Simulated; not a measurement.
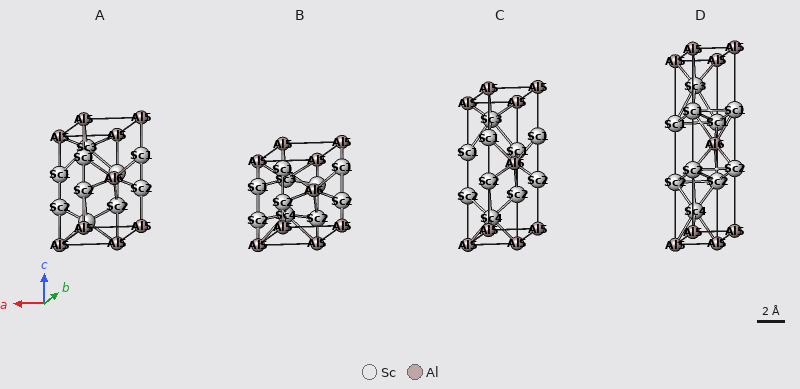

4 geometries from one relaxation of a crystal of Sc2Al (a generated structure, set up in P-6m2) (coarse preliminary run), in shuffled order. A ball-and-stick model of the cell of the calculation, seen from a free direction.

Theory: DFT PBE, scalar-relativistic, plane waves, PAW. Settings: plane-wave cutoff 420 eV; k-point mesh 6 × 6 × 4; occupations gaussian; smearing width 0.1 eV; no spin polarisation; cell and atoms relaxed; force threshold 0.04 eV/Å; at most 70 steps.

Question: Order the frames from highest to lowest energy.

Answer: B, A, C, D. They are steps 0, 7, 18, 36, at +1540 meV per atom, +537 meV per atom, +379 meV per atom relative to the last. After 31 accepted moves (36 points after the start) the energy has fallen by 1540 meV per atom. Largest force component: 8 eV/Å at the start, 0.0066 eV/Å at the end. The pressure goes from 21.37 to 0.13 GPa. The line search rejected the trial step at point 34 of the run, counted from 0. At 4 points the geometry stayed and the basis and grid were re-selected for the new cell (energy shift of 111 meV per atom at most each time). The largest moves relative to the cell, 1.94 Å, are those of Sc3 and Sc4. Sc4 goes along −c. Al stays in place. The drawn cell changes as follows: a = b 4.540 → 3.211 Å (−29.3 %), c 6.778 → 14.853 Å (+119.1 %); the volume changes by +9.6 %. Among the contacts that change: Sc3–Sc4 2.865 → 10.151 Å, Sc1–Al5 2.032 → 5.049 Å, Sc1–Sc2 2.714 → 4.756 Å, Sc1–Sc1 4.540 → 3.211 Å. Near contacts open: Sc1–Al5 (2.03 → 5.05 Å), Sc1–Sc2 (2.71 → 4.76 Å), Sc2–Al5 (2.03 → 5.05 Å). Among the angles between lasting bonds that change: Sc3–Sc1–Sc3 119.9° → 58.7°, Sc3–Sc1–Al6 64.5° → 118.4°, Al6–Sc1–Al6 100.5° → 64.4°. The space group stays P-6m2 (No. 187). The run took 3.9 min on 1 thread of Intel(R) Xeon(R) Platinum 8488C (Sapphire Rapids), with other jobs on the host, peak memory 0.46 GiB.
